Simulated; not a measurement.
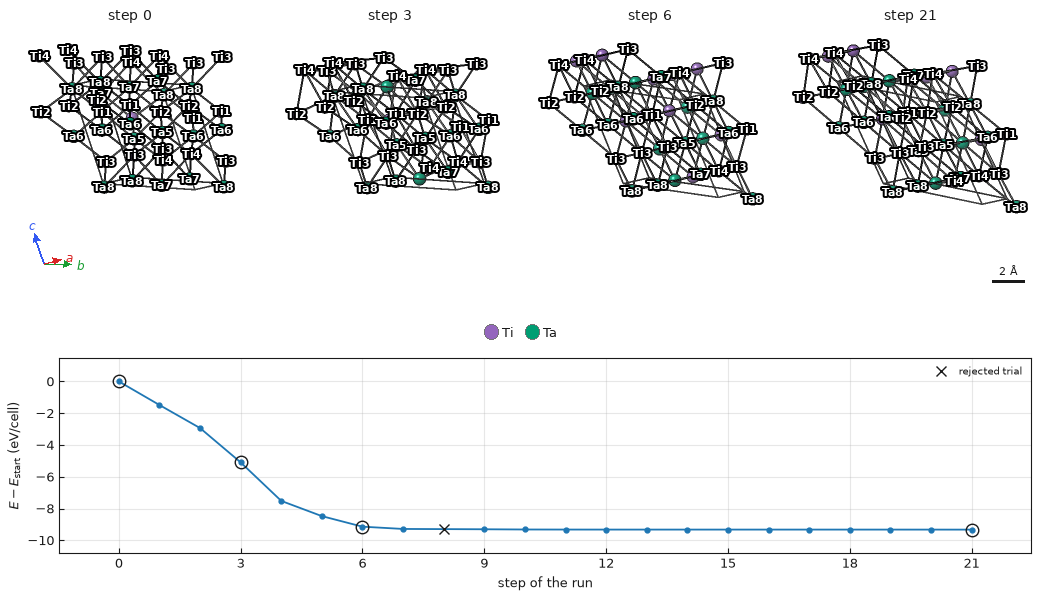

Frames of a relaxation of crystalline TaTi (built on the rock salt_225 type) (coarse preliminary run), marked on the history of the run. Style: ball-and-stick. Shown: the cell of the calculation, from a free direction.

Level of theory: DFT PBE, scalar-relativistic, plane waves, PAW. Settings: plane-wave cutoff 420 eV; k-point mesh 6 × 4 × 4; occupations gaussian; smearing width 0.1 eV; no spin polarisation; cell and atoms relaxed; force threshold 0.015 eV/Å; at most 120 steps.

Question: Describe the path.

Answer: The run was cut off at its time limit before the relaxation converged, so the last structure is only a point on the way. Ti4 moves most relative to the cell: 0.96 Å along [0 1 −2]. Largest moves by element: Ti 0.96 Å, Ta 0.89 Å. The drawn cell changes as follows: a 3.751 → 3.332 Å (−11.2 %), b 6.619 → 7.213 Å (+9.0 %), c 6.598 → 7.202 Å (+9.1 %), α 110.6° → 124.9°, β 90.2° → 90.4°; the volume changes by −7.4 %. Some distances before and after: Ti2–Ti4 4.019 → 2.882 Å, Ti3–Ti4 4.007 → 2.901 Å, Ti2–Ti4 (another image) 3.965 → 2.869 Å, Ti3–Ti4 (another image) 3.963 → 2.890 Å. New near contacts form: Ta5–Ta6 (3.54 → 2.85 Å), Ta5–Ta6 (3.79 → 2.87 Å), Ta5–Ta7 (3.72 → 2.83 Å), Ta5–Ta7 (3.85 → 2.81 Å). Bond angles that change, for instance: Ta6–Ti1–Ta7 178.8° → 112.1°, Ti1–Ta7–Ti4 174.9° → 110.5°, Ta6–Ti4–Ta7 174.6° → 112.8°. The space group stays P1 (No. 1). After 20 accepted moves (21 points after the start) the energy has fallen by 9.327 eV per cell of the calculation. The largest force component goes from 3.3 to 0.022 eV/Å. The pressure goes from 4.00 to −0.06 GPa. The line search rejected the trial step at point 8 of the run, counted from 0. From step 0 to 3: Ti4 moves most (0.54 Å), volume −5.6 %, energy −5.095 eV per cell of the calculation. From step 3 to 6: Ta atoms move most (0.35 Å), volume −3.3 %, energy −4.046 eV per cell of the calculation. From step 6 to 21: Ti2 moves most (0.08 Å), volume +1.5 %, energy −0.186 eV per cell of the calculation.

```tsv
step	E − E(0), meV/atom	largest force component, eV/Å	pressure, GPa	volume, Å³/atom	note
0	0.00	3.2571	4.00	19.167	
1	-185.28	0.8468	3.51	18.815	
2	-366.78	1.8597	0.63	18.879	
3	-636.85	2.5463	2.66	18.091	
4	-939.97	1.3490	2.23	17.879	
5	-1059.65	1.6172	4.75	17.484	
6	-1142.65	0.5833	3.07	17.486	
7	-1160.53	0.0570	-1.02	17.904	
8	-1160.31	0.0816	1.87	17.566	rejected
9	-1163.09	0.0281	0.33	17.730	
10	-1164.83	0.0458	0.74	17.649	
11	-1165.34	0.0262	0.31	17.703	
12	-1165.50	0.0046	-0.06	17.741	
13	-1165.54	0.0037	-0.09	17.749	
14	-1165.55	0.0019	0.03	17.734	
15	-1165.55	0.0012	0.00	17.737	
16	-1165.55	0.0014	-0.01	17.738	
17	-1165.56	0.0093	-0.06	17.744	
18	-1165.57	0.0171	-0.10	17.750	
19	-1165.62	0.0248	-0.16	17.756	
20	-1165.69	0.0267	-0.15	17.755	
21	-1165.85	0.0218	-0.06	17.744
```

Time and hardware: the PBE cell relaxation behind this (8 atoms in its input) was stopped at its time limit after 11 min of wall time on one thread of Intel Xeon 6975P-C (Granite Rapids), with a peak memory of 0.69 GiB. The command was `dft run input.yaml --threads 1 --pin off --max-ram 2560MiB --backend cpu --events-out ev --progress --plain --runs-dir out`. The host was shared, and the program was a development build.
